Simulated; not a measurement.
Geometry relaxation, with input and output: EuSe (part 1 of 2)

EuSe (Fm-3m, 2 atoms in the cell), computed with DFT PBE, scalar-relativistic, plane waves, PAW, spin-polarised.

The structure was built on a prototype by a generator; it need not be a known phase. Figures and captions count atoms from 1; the log counts them from 0 in places.

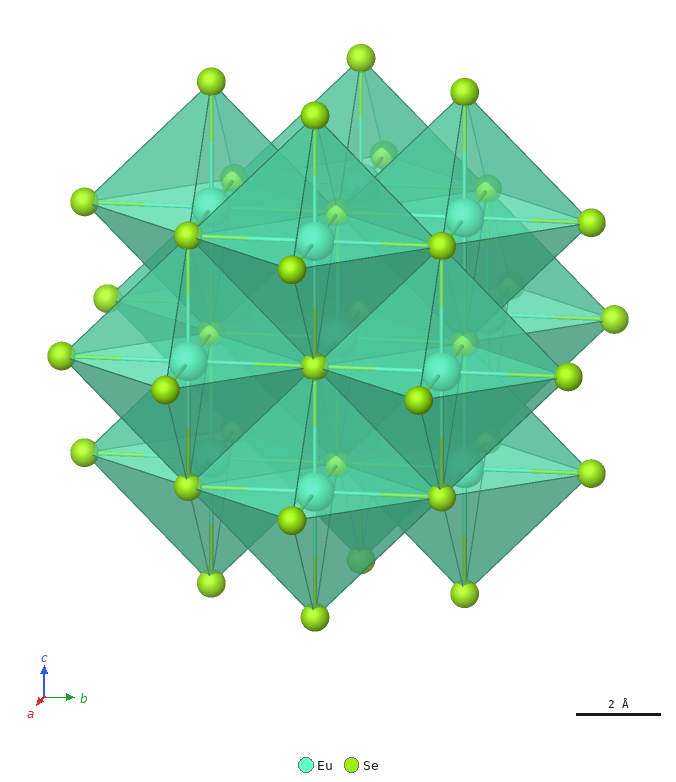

Fig. 1: The structure as given in the input (polyhedral view of the cell 4 times as large as that of the calculation, set on its symmetry axes, seen slightly off an axis; polyhedra are completed across the faces of the cell).

**The input**
```yaml
crystal:
  lattice:
    - [0.0, 3.0890002107, 3.0890002107]
    - [3.0890002107, 0.0, 3.0890002107]
    - [3.0890002107, 3.0890002107, 0.0]
  atoms:
    - { symbol: Eu, position: [0.5, 0.5, 0.5], spin: 7.48 }
    - { symbol: Se, position: [0.0, 0.0, 0.0] }
basis:
  ecutwfc: 420
kpoints:
  mp_grid: { grid: [12, 12, 12] }
hamiltonian:
  xc: pbe
scf:
  occupations: { method: gaussian, width: 0.1 }
output:
  forces: true
  stress: true
  eigenvalues: true
  populations: true
  write_density: true
  write_potential: true
  elf: true
  volumetric_format: npy
magnetization:
  spin_polarized: true
relax:
  adjacent_minimum: "off"
  f_tol: 0.005
  max_steps: 80
  cell: { stress_tol: 0.05 }
```

Launch command:
```bash
dft run input.yaml --threads 4 --pin off --max-ram 10240MiB --backend cpu --events-out ev --progress --plain --runs-dir out
```

**Log**
```
Warning: where an SCF of this run starts from atoms to list the orders of its open shells, Eu (site 0, from 0) starts with 6.32 μB on its 4f shell and 0.68 μB on its 5d shell, in the place of the 7.48 μB that the deck gives it: its open shells can hold no more by Hund's first rule. To start from spheres of the given moment, type scf.initial_density.shell_occupations: []
Eu: projections on atomic orbitals take those of the free atom [Kr 4d10] 4f7 5s2 5p6 5d0 6s2, of charge +0.00 (hamiltonian.pseudopotentials.projection_atoms); the dataset's partial waves leave at most 1.0e-3 of an orbital's norm unspanned inside its sphere
Engine: dft, x86_64-unknown-linux-gnu
Pseudopotentials: kind: paw
Pseudopotential: Eu, paw, valence charge 17, recommended cutoff 420 eV (normal), Eu.paw
Pseudopotential: Se, paw, valence charge 16, recommended cutoff 420 eV (normal), Se.paw
Functional definition: PBE
  parameter kappa = 0.804
  parameter beta = 0.06672455060314922
  exchange = pbe_x(kappa = kappa, mu = beta*pi^2/3)
  correlation = pbe_c(beta = beta)
Crystal: 2 atoms, lattice volume = 58.950 Å³
Basis set: ecut = 420 eV, 1139 PW (Γ), exchange–correlation on 60×60×60 points (8 copies of the dense FFT grid, shifted against one another)
Bands: 25, of which v1, the nominal top of the filled ones, is band 17 counted from 1 (16 counted from 0)
Symmetry: 48 space group operations
Space group: Fm-3m (ITA 225), of the structure as read, at distance tolerance 3.9e-5 Å
Magnetic group: BNS 225.116 (UNI 1618), of the structure as read, at distance tolerance 3.9e-5 Å
k-points: 72 of 1728
Non-local potential: Eu, projectors of the file, l = 0: 3, l = 1: 2, l = 2: 2, l = 3: 3
Non-local potential: Se, projectors of the file, l = 0: 2, l = 1: 2, l = 2: 3, l = 3: 1
PAW form: soft (Blöchl's): semilocal exchange-correlation on the pseudo side does not see the compensation charge
PAW one-centre angular grid: Eu, 590 points (default); XC on 64 Gauss nodes
PAW one-centre angular grid: Se, 590 points (default); XC on 64 Gauss nodes
Initial density: superposition of atomic densities (chi_scale 0.1, normalization cell)
Starting moments: Σ|m| = 7.48 μB on 1 of 2 sites
Initial wavefunctions: pseudopotential atomic-orbital guess
Functional: x = pbe(κ = 0.804, μ = 0.2195149727645171), c = pbe(β = 0.06672455060314922)
iter 1 solved again at ethr=2.17e-3 eV; its pass at ethr=3.10e-3 eV (dr2=7.17e-1 eV) is discarded
SCF iter   1: F=—  HF=-14238.564189 eV  |F-HF|=—  |Δ(HF+E_count)|=         —  Δρ=4.04e-2 (↑4.04e-2 ↓2.06e-2)  dr2=7.16e-1  dr2_m=4.08e-1  M=6.856 μB ∫|m|=6.965 μB  β_m=0.30  ethr=2.17e-3  ⟨swp⟩=1.0  Hψ=18295  notcnv=0
Mixer restart at iter 1: flushing history
preconditioner: auto → Kerker (q_TF=auto, 2.477 Å⁻¹)  [metal: Δε(μ)=0.003 eV  Ē_g=11.917 eV  σ=0.100 eV  W_gap=0.02  n_scr=14 (ndim 8)  ℏωp=22.2 eV  f_vac=0.000  D(μ)=4.61/eV (n_scr^D=58)]
spin=Collinear: Kerker preconditioning applied to the charge; magnetization (m = ρ↑ − ρ↓) channel mixes plain (no charge-response kernel on spin).
SCF iter   2: F=—  HF=-14238.861479 eV  |F-HF|=—  |Δ(HF+E_count)|=   2.97e-1  Δρ=2.68e-2 (↑2.68e-2 ↓1.49e-2)  dr2=3.84e-1  dr2_m=1.83e-1  M=6.864 μB ∫|m|=6.976 μB  β_m=0.52  ethr=2.17e-3  ⟨swp⟩=2.5  Hψ=5582  notcnv=0
SCF iter   3: F=—  HF=-14239.354893 eV  |F-HF|=—  |Δ(HF+E_count)|=   4.93e-1  Δρ=1.51e-2 (↑1.51e-2 ↓4.64e-3)  dr2=1.49e-1  dr2_m=3.61e-2  M=6.910 μB ∫|m|=7.041 μB  β_m=0.67  ethr=1.16e-3  ⟨swp⟩=2.5  Hψ=7103  notcnv=0  defer=43
SCF iter   4: F=—  HF=-14239.613767 eV  |F-HF|=—  |Δ(HF+E_count)|=         —  Δρ=5.18e-3 (↑5.18e-3 ↓3.06e-3)  dr2=5.11e-2  dr2_m=1.86e-3  M=6.980 μB ∫|m|=7.117 μB  β_m=0.67  ethr=4.50e-4  ⟨swp⟩=2.9  Hψ=7340  notcnv=0  defer=64
Mixer restart at iter 4: flushing history
SCF iter   5: F=—  HF=-14239.646045 eV  |F-HF|=—  |Δ(HF+E_count)|=   3.23e-2  Δρ=3.16e-3 (↑3.16e-3 ↓1.87e-3)  dr2=2.54e-2  dr2_m=4.29e-4  M=6.989 μB ∫|m|=7.127 μB  β_m=0.84  ethr=1.55e-4  ⟨swp⟩=2.9  Hψ=6363  notcnv=0  defer=70
SCF iter   6: F=—  HF=-14239.656642 eV  |F-HF|=—  |Δ(HF+E_count)|=   1.06e-2  Δρ=8.81e-4 (↑8.63e-4 ↓8.81e-4)  dr2=3.08e-3  dr2_m=3.16e-5  M=6.997 μB ∫|m|=7.135 μB  β_m=0.76  ethr=7.69e-5  ⟨swp⟩=2.5  Hψ=7008  notcnv=0  defer=85
SCF iter   7: F=—  HF=-14239.654348 eV  |F-HF|=—  |Δ(HF+E_count)|=   2.29e-3  Δρ=1.03e-3 (↑1.03e-3 ↓5.51e-4)  dr2=9.18e-4  dr2_m=8.78e-5  M=6.997 μB ∫|m|=7.134 μB  β_m=0.88  ethr=9.33e-6  ⟨swp⟩=2.0  Hψ=7327  notcnv=0  defer=89
SCF iter   8: F=—  HF=-14239.656298 eV  |F-HF|=—  |Δ(HF+E_count)|=   1.95e-3  Δρ=4.11e-4 (↑4.11e-4 ↓2.14e-4)  dr2=2.39e-4  dr2_m=2.40e-5  M=6.996 μB ∫|m|=7.133 μB  β_m=0.77  ethr=2.78e-6  ⟨swp⟩=2.0  Hψ=6104  notcnv=0  defer=91
SCF iter   9: F=—  HF=-14239.656214 eV  |F-HF|=—  |Δ(HF+E_count)|=   8.39e-5  Δρ=2.87e-4 (↑2.87e-4 ↓1.27e-4)  dr2=1.03e-4  dr2_m=9.15e-6  M=6.995 μB ∫|m|=7.132 μB  β_m=0.76  ethr=7.24e-7  ⟨swp⟩=2.0  Hψ=6592  notcnv=0  defer=87
SCF iter  10: F=—  HF=-14239.656261 eV  |F-HF|=—  |Δ(HF+E_count)|=   4.73e-5  Δρ=1.10e-4 (↑1.10e-4 ↓5.32e-5)  dr2=1.37e-5  dr2_m=1.45e-6  M=6.995 μB ∫|m|=7.133 μB  β_m=0.88  ethr=3.12e-7  ⟨swp⟩=2.2  Hψ=4721  notcnv=0  defer=87
SCF iter  11: F=—  HF=-14239.652987 eV  |F-HF|=—  |Δ(HF+E_count)|=   3.27e-3  Δρ=2.98e-5 (↑2.98e-5 ↓1.33e-5)  dr2=6.59e-7  dr2_m=1.16e-7  M=6.995 μB ∫|m|=7.133 μB  β_m=0.94  ethr=4.14e-8  ⟨swp⟩=2.0  Hψ=5272  notcnv=0  defer=87
SCF iter  12: F=—  HF=-14239.652988 eV  |F-HF|=—  |Δ(HF+E_count)|=   9.65e-7  Δρ=2.40e-6 (↑2.40e-6 ↓2.30e-6)  dr2=1.18e-8  dr2_m=1.77e-10  M=6.995 μB ∫|m|=7.133 μB  β_m=0.96  ethr=2.00e-9  ⟨swp⟩=2.0  Hψ=5265  notcnv=0  defer=87
SCF iter  13: F=-14239.652988 eV  HF=-14239.652988 eV  |F-HF|=1.55e-9  |Δ(HF+E_count)|=   2.91e-8  Δρ=2.91e-6 (↑2.91e-6 ↓7.83e-7)  dr2=4.09e-9  dr2_m=1.18e-9  M=6.996 μB ∫|m|=7.133 μB  ethr=3.57e-11  ⟨swp⟩=8.9  Hψ=21446  notcnv=0
SCF 1 converged in 13 iterations: F = -14239.652988 eV  dr2 = 4.09e-9
  greatest PAW one-centre occupation: 1.000 electrons in one spin orbital (limit 2), on the Se atom at site 1 (counted from 0), in its partial waves of l = 2
relax step   1: F+E_penalty+E_count = -14239.65298835 eV  Δ(F+E_penalty+E_count) = +0.000e0 eV  max|allowed force component| = 2.915e-29 eV/Å  Δτ_max = 0.0000 Å  P = -1.368 GPa  Ω = 58.950 Å³  (13 SCF iters, dr2 threshold 1.00e-7 eV, accepted)
Crystal: 2 atoms, lattice volume = 56.675 Å³
Basis set: ecut = 420 eV, 1067 PW (Γ), exchange–correlation on 60×60×60 points (8 copies of the dense FFT grid, shifted against one another)
Initial density: handed on by an earlier stage of this run
Starting moments: Σ|m| = 7.48 μB on 1 of 2 sites; this step starts from the density that it was given
Initial wavefunctions: those handed on with the density
iter 1 solved again at ethr=5.00e-6 eV; its pass at ethr=3.10e-3 eV (dr2=1.65e-3 eV) is discarded
SCF iter   1: F=—  HF=-14239.651499 eV  |F-HF|=—  |Δ(HF+E_count)|=         —  Δρ=5.28e-3 (↑5.28e-3 ↓4.95e-3)  dr2=1.66e-3  dr2_m=1.34e-2  M=6.995 μB ∫|m|=7.139 μB  β_m=0.30  ethr=5.00e-6  ⟨swp⟩=2.0  Hψ=20611  notcnv=0
preconditioner: auto → Kerker (q_TF=auto, 2.493 Å⁻¹)  [metal: Δε(μ)=0.016 eV  Ē_g=11.653 eV  σ=0.100 eV  W_gap=0.09  n_scr=14 (ndim 8)  ℏωp=22.6 eV  f_vac=0.001  D(μ)=0.66/eV (n_scr^D=0)]
spin=Collinear: Kerker preconditioning applied to the charge; magnetization (m = ρ↑ − ρ↓) channel mixes plain (no charge-response kernel on spin).
SCF iter   2: F=—  HF=-14239.655669 eV  |F-HF|=—  |Δ(HF+E_count)|=   4.17e-3  Δρ=3.82e-3 (↑3.82e-3 ↓3.66e-3)  dr2=9.48e-4  dr2_m=7.12e-3  M=6.994 μB ∫|m|=7.136 μB  β_m=0.65  ethr=5.00e-6  ⟨swp⟩=2.0  Hψ=4125  notcnv=0
SCF iter   3: F=—  HF=-14239.661722 eV  |F-HF|=—  |Δ(HF+E_count)|=   6.05e-3  Δρ=5.86e-4 (↑5.86e-4 ↓2.12e-4)  dr2=2.22e-4  dr2_m=3.59e-5  M=6.989 μB ∫|m|=7.127 μB  β_m=0.80  ethr=2.87e-6  ⟨swp⟩=2.0  Hψ=5265  notcnv=0
SCF iter   4: F=—  HF=-14239.662092 eV  |F-HF|=—  |Δ(HF+E_count)|=   3.70e-4  Δρ=1.93e-4 (↑1.93e-4 ↓1.23e-4)  dr2=5.57e-5  dr2_m=2.87e-6  M=6.989 μB ∫|m|=7.127 μB  β_m=0.90  ethr=6.73e-7  ⟨swp⟩=2.0  Hψ=5182  notcnv=0
SCF iter   5: F=—  HF=-14239.662222 eV  |F-HF|=—  |Δ(HF+E_count)|=   1.30e-4  Δρ=3.02e-4 (↑3.02e-4 ↓5.92e-5)  dr2=7.43e-5  dr2_m=8.55e-6  M=6.988 μB ∫|m|=7.125 μB  β_m=0.90  ethr=1.69e-7  ⟨swp⟩=2.6  Hψ=5092  notcnv=0
SCF iter   6: F=—  HF=-14239.662248 eV  |F-HF|=—  |Δ(HF+E_count)|=   2.55e-5  Δρ=5.62e-5 (↑5.62e-5 ↓2.87e-5)  dr2=4.76e-6  dr2_m=2.08e-7  M=6.988 μB ∫|m|=7.125 μB  β_m=0.87  ethr=1.69e-7  ⟨swp⟩=2.0  Hψ=5262  notcnv=0
SCF iter   7: F=—  HF=-14239.662249 eV  |F-HF|=—  |Δ(HF+E_count)|=   8.99e-7  Δρ=2.52e-5 (↑2.52e-5 ↓1.10e-5)  dr2=1.10e-6  dr2_m=4.88e-8  M=6.988 μB ∫|m|=7.125 μB  β_m=0.82  ethr=1.44e-8  ⟨swp⟩=2.0  Hψ=5749  notcnv=0
SCF iter   8: F=—  HF=-14239.662249 eV  |F-HF|=—  |Δ(HF+E_count)|=   7.15e-8  Δρ=8.38e-6 (↑8.38e-6 ↓4.82e-6)  dr2=1.40e-7  dr2_m=4.94e-9  M=6.988 μB ∫|m|=7.125 μB  β_m=0.91  ethr=3.35e-9  ⟨swp⟩=2.0  Hψ=5981  notcnv=0
SCF iter   9: F=-14239.662249 eV  HF=-14239.662249 eV  |F-HF|=5.18e-9  |Δ(HF+E_count)|=   7.70e-8  Δρ=1.71e-6 (↑1.71e-6 ↓1.68e-6)  dr2=5.91e-9  dr2_m=8.82e-11  M=6.988 μB ∫|m|=7.125 μB  ethr=4.25e-10  ⟨swp⟩=6.5  Hψ=21131  notcnv=0
SCF 2 converged in 9 iterations: F = -14239.662249 eV  dr2 = 5.91e-9
relax step   2: F+E_penalty+E_count = -14239.66224859 eV  Δ(F+E_penalty+E_count) = -9.260e-3 eV  max|allowed force component| = 8.579e-30 eV/Å  Δτ_max = 0.0000 Å  P = +0.237 GPa  Ω = 56.675 Å³  energy of the carried Pulay correction = +8.266e-4 eV  (9 SCF iters, dr2 threshold 2.00e-7 eV, accepted)
Crystal: 2 atoms, lattice volume = 57.000 Å³
iter 1 solved again at ethr=1.30e-7 eV; its pass at ethr=3.10e-3 eV (dr2=4.27e-5 eV) is discarded
SCF iter   1: F=—  HF=-14239.662121 eV  |F-HF|=—  |Δ(HF+E_count)|=         —  Δρ=7.58e-4 (↑7.58e-4 ↓7.25e-4)  dr2=3.37e-5  dr2_m=2.82e-4  M=6.988 μB ∫|m|=7.125 μB  β_m=0.65  ethr=1.30e-7  ⟨swp⟩=2.2  Hψ=18664  notcnv=0
preconditioner: auto → Kerker (q_TF=auto, 2.491 Å⁻¹)  [metal: Δε(μ)=0.018 eV  Ē_g=11.653 eV  σ=0.100 eV  W_gap=0.10  n_scr=14 (ndim 8)  ℏωp=22.5 eV  f_vac=0.003  D(μ)=0.81/eV (n_scr^D=0)]
spin=Collinear: Kerker preconditioning applied to the charge; magnetization (m = ρ↑ − ρ↓) channel mixes plain (no charge-response kernel on spin).
SCF iter   2: F=—  HF=-14239.662288 eV  |F-HF|=—  |Δ(HF+E_count)|=   1.67e-4  Δρ=3.14e-4 (↑2.90e-4 ↓3.14e-4)  dr2=6.49e-6  dr2_m=4.62e-5  M=6.988 μB ∫|m|=7.126 μB  β_m=0.65  ethr=1.02e-7  ⟨swp⟩=2.0  Hψ=5240  notcnv=0
SCF iter   3: F=—  HF=-14239.662344 eV  |F-HF|=—  |Δ(HF+E_count)|=   5.66e-5  Δρ=4.77e-5 (↑4.77e-5 ↓3.36e-5)  dr2=2.17e-6  dr2_m=2.70e-7  M=6.989 μB ∫|m|=7.127 μB  β_m=0.82  ethr=1.97e-8  ⟨swp⟩=2.0  Hψ=5299  notcnv=0
SCF iter   4: F=—  HF=-14239.662351 eV  |F-HF|=—  |Δ(HF+E_count)|=   6.83e-6  Δρ=2.34e-5 (↑2.34e-5 ↓1.04e-5)  dr2=8.97e-7  dr2_m=3.14e-8  M=6.989 μB ∫|m|=7.127 μB  β_m=0.91  ethr=6.59e-9  ⟨swp⟩=2.0  Hψ=5954  notcnv=0
SCF iter   5: F=—  HF=-14239.662352 eV  |F-HF|=—  |Δ(HF+E_count)|=   8.12e-7  Δρ=8.39e-6 (↑8.39e-6 ↓5.95e-6)  dr2=1.37e-7  dr2_m=1.91e-9  M=6.989 μB ∫|m|=7.127 μB  β_m=0.92  ethr=2.72e-9  ⟨swp⟩=2.0  Hψ=5984  notcnv=0
SCF iter   6: F=-14239.662352 eV  HF=-14239.662352 eV  |F-HF|=6.42e-8  |Δ(HF+E_count)|=   6.29e-8  Δρ=8.36e-6 (↑8.36e-6 ↓2.38e-6)  dr2=7.22e-8  dr2_m=7.10e-9  M=6.989 μB ∫|m|=7.127 μB  ethr=4.14e-10  ⟨swp⟩=6.3  Hψ=21326  notcnv=0
SCF 3 converged in 6 iterations: F = -14239.662352 eV  dr2 = 7.22e-8
relax step   3: F+E_penalty+E_count = -14239.66235212 eV  Δ(F+E_penalty+E_count) = -1.035e-4 eV  max|allowed force component| = 1.535e-29 eV/Å  Δτ_max = 0.0000 Å  P = -0.012 GPa  Ω = 57.000 Å³  energy of the carried Pulay correction = +7.053e-4 eV  (6 SCF iters, dr2 threshold 1.40e-7 eV, accepted)
Initial wavefunctions: pseudopotential atomic-orbital guess (no wavefunctions were taken with the density)
iter 1 solved again at ethr=5.29e-9 eV; its pass at ethr=3.10e-3 eV (dr2=1.75e-6 eV) is discarded
```

The PBE cell relaxation behind this (2 atoms in its input) took 17 s (wall time) on 4 threads of AMD EPYC 7R43 (Zen 3), with a peak memory of 0.54 GiB. The host was shared with other jobs. The program was a development build.
